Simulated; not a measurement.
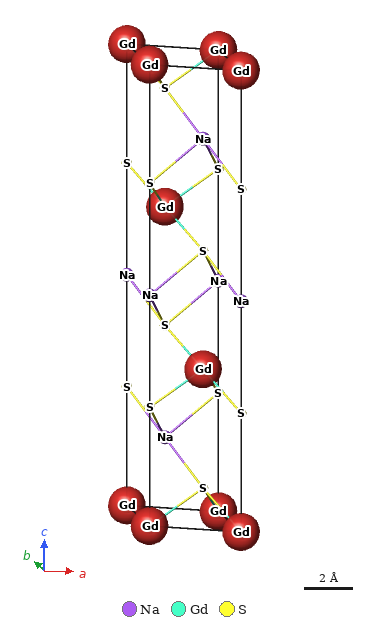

NaGdS2. Isosurface of the spin density (up minus down) at +0.5 e/Å³ (red), seen slightly off an axis. Sticks mark near contacts.

Space group R-3m; started from the NaFeO2 prototype; spin-polarised.

All numbers below come from DFT r2SCAN, scalar-relativistic, plane waves, PAW.

Core electrons are frozen (PAW), and the valence fields are smoothed inside the atomic spheres.

Q: Where is the spin, and how is it ordered?

A: The largest spin moments sit on Gd: +7.0 μB (×3) in one cell of 12 atoms: parallel main moments, as the calculation's own cell holds one site of this kind. The cell of the calculation (4 atoms) carries 7.0 μB of net spin moment.

The r2SCAN single point behind this (4 atoms in its input) needed 2.4 min of wall time on 2 threads of Arm Neoverse N1, with a peak memory of 1 GiB. The host was shared with other jobs. The program was a development build.
